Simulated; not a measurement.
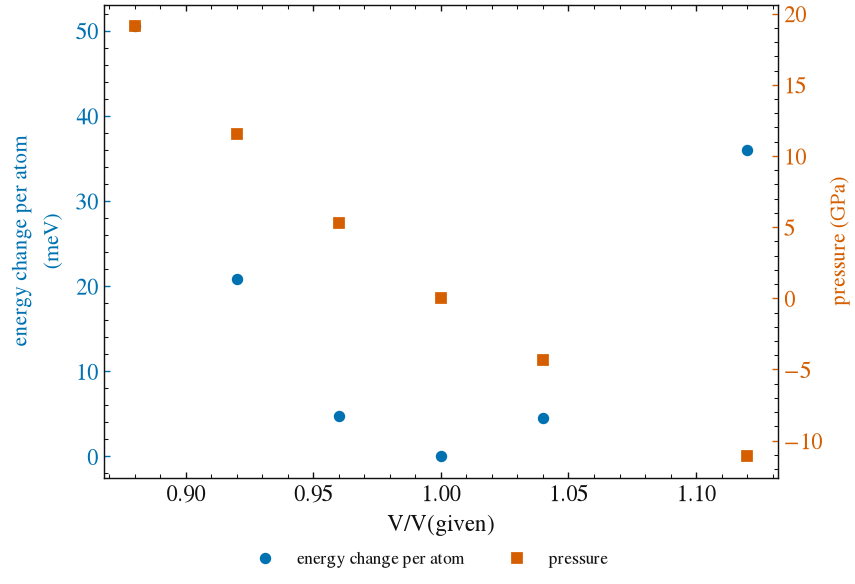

The plot gives the computed energy change per atom and pressure against V/V(given) for Be, space group Fm-3m (No. 225).

Cell as given: a = 2.233 Å, b = 2.233 Å, c = 2.233 Å, α = 60.00°, β = 60.00°, γ = 60.00°; 1 atom.

Method: plane-wave DFT, scalar-relativistic PAW made under PBE with cores redone for the functional, no dispersion; the given relaxed cell is scaled uniformly, energy at zero smearing counts from the unscaled cell, pressure at the given Fermi-Dirac smearing is positive in compression. Level: PBE, no spin polarisation.

- wave cutoff: 420 eV
- smearing width: 0.1 eV
- k mesh: 28×28×28

V(given) is 7.88 Å³/atom.

The point at V/V(given) 1.08 is left out of the plot. What does the calculation give there?

| V/V(given) | energy change per atom (meV) | pressure (GPa) |
| --- | --- | --- |
| 1.08 | 17.00 | −8.00 |

Run times: 7 timed runs behind this (PBE equation of state) took 3.3 to 4.7 s of wall time each (median 4 s), on one thread (processor not recorded). The program was a development build.
